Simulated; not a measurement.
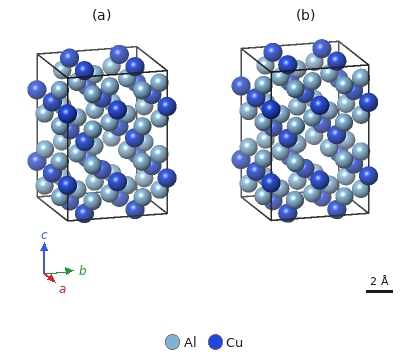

The structure of crystalline Al15Cu8 (a generated structure, set up in P1) (coarse preliminary run) before (left) and after (right) a relaxation, at one scale.

The picture is a spheres-only view of the larger cell on standard axes (2 times the calculation's cell), seen slightly off an axis.

Case: 1 of 16 Al atoms taken out at random.

Computed with DFT r2SCAN, scalar-relativistic, plane waves, PAW. Set-up: plane-wave cutoff 500 eV; k-point mesh 2 × 2 × 2; occupations gaussian; smearing width 0.1 eV; mesh shifted by (0.5, 0.5, 0.5); no spin polarisation; cell and atoms relaxed; force threshold 0.04 eV/Å; at most 50 steps.

> What changed between the two?

An Al atom moves most relative to the cell: 0.10 Å roughly along +c. Largest moves by element: Al 0.10 Å, Cu 0.04 Å. The drawn cell changes as follows: a 8.109 → 7.946 Å (−2.0 %), b 8.109 → 7.948 Å (−2.0 %), c 11.468 → 11.905 Å (+3.8 %); the volume changes by −0.3 %. Near-neighbour distances that change, for instance: Al–Al 2.853 → 2.997 Å, Al–Al 2.832 → 2.975 Å, Al–Al 2.859 → 2.976 Å, Al–Al 2.878 → 2.771 Å. The space group (tolerance 0.01 Å) goes from P1 (No. 1) to I-4m2 (No. 119). The energy falls by 9.3 meV per atom in 3 accepted moves (5 points after the start). The largest force component goes from 0.43 to 0.03 eV/Å. The pressure goes from −0.58 to −0.01 GPa. The line search rejected the trial step at point 2 of the run, counted from 0. The SCF was repeated once at an unchanged geometry on a basis and grid sized afresh for the cell, which shifted the energy by less than 0.05 meV per atom at most.

Limits of the set-up: the k-point mesh may be coarse for a cell with partly filled bands.

Timing: the r2SCAN cell relaxation behind this (23 atoms in its input) needed 2.4 min on 4 threads of AMD EPYC 7R43 (Zen 3), with a peak memory of 2 GiB. Launch command: `dft run input.yaml --threads 4 --pin off --max-ram 9216MiB --backend cpu --events-out ev --progress --plain --runs-dir out`. The host was shared, and the program was a development build.
